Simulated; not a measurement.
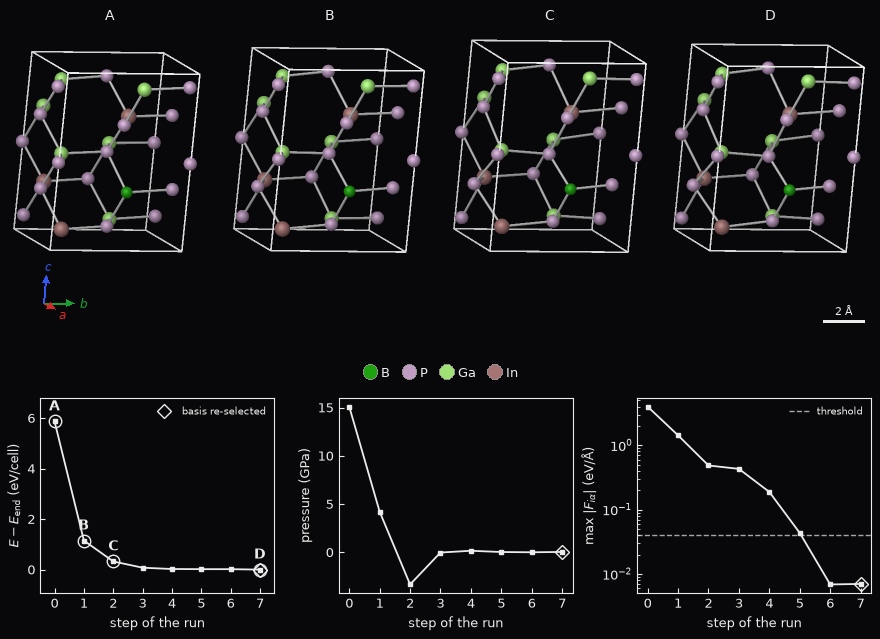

Frames of a relaxation of crystalline In3Ga6BP10 (a generated structure, set up in P1) (coarse preliminary run), marked on the history of the run. The picture is a ball-and-stick view of the cell of the calculation (origin shifted), seen slightly off an axis.

Case: elements placed on the zinc blende lattice with unlike neighbours.

The calculation used DFT PBE, scalar-relativistic, plane waves, PAW. Set-up: plane-wave cutoff 420 eV; k-point mesh 2 × 2 × 2; occupations gaussian; smearing width 0.1 eV; mesh shifted by (0.5, 0.5, 0.5); no spin polarisation; cell and atoms relaxed; force threshold 0.04 eV/Å; at most 50 steps.

### What happens along the run?

Over 6 accepted moves (7 points after the start) the energy falls by 5.865 eV per cell of the calculation. The largest force component goes from 4 to 0.007 eV/Å. The pressure goes from 15.10 to 0.04 GPa. At 1 point the geometry stayed and the basis and grid were re-selected for the new cell (energy shift of 18.0 meV per cell of the calculation at most each time). The atom that moves furthest relative to the cell is a P atom (0.41 Å along [1 0 −2]). By element the largest moves are P 0.41 Å, In 0.18 Å, Ga 0.13 Å, B 0.05 Å. Cell: a 6.539 → 6.738 Å (+3.0 %), b 6.539 → 6.759 Å (+3.4 %), c 9.989 → 10.391 Å (+4.0 %), α 83.7° → 84.2°, β 70.9° → 71.1°, γ 70.5° → 71.7°. Volume +11.7 %. Among the contacts that change: In–P 2.275 → 2.597 Å, B–P 2.354 → 2.053 Å, In–P 2.264 → 2.560 Å, In–P 2.294 → 2.578 Å. Bond angles that change, for instance: P–In–P 109.8° → 124.6°, B–P–Ga 109.9° → 121.7°, In–P–In 112.2° → 101.1°. The space group stays P1 (No. 1). Energy changes below include the shifts from bases selected anew. From step 0 to 1: a P atom moves most (0.20 Å), volume +7.4 %, energy −4.716 eV per cell of the calculation. From step 1 to 2: a P atom moves most (0.21 Å), volume +9.3 %, energy −0.825 eV per cell of the calculation. From step 2 to 7: a P atom moves most (0.05 Å), volume −4.8 %, energy −0.324 eV per cell of the calculation.

| step | E − E(0), meV/atom | largest force component, eV/Å | pressure, GPa | volume, Å³/atom | note |
| --- | --- | --- | --- | --- | --- |
| 0 | 0.00 | 3.9837 | 15.10 | 19.027 |  |
| 1 | -235.78 | 1.4271 | 4.21 | 20.444 |  |
| 2 | -277.05 | 0.4849 | -3.33 | 22.335 |  |
| 3 | -289.48 | 0.4298 | -0.02 | 21.276 |  |
| 4 | -292.05 | 0.1881 | 0.16 | 21.208 |  |
| 5 | -292.35 | 0.0434 | 0.03 | 21.249 |  |
| 6 | -292.37 | 0.0069 | 0.00 | 21.256 |  |
| 7 | -293.27 | 0.0070 | 0.04 | 21.256 | same geometry, new basis |

Run time: the PBE cell relaxation behind this (20 atoms in its input) needed 66 s on 4 threads of AMD EPYC 7R43 (Zen 3), with a peak memory of 1.2 GiB. Command: `dft run input.yaml --threads 4 --pin off --max-ram 9216MiB --backend cpu --events-out ev --progress --plain --runs-dir out`. The host was shared, and the program was a development build.
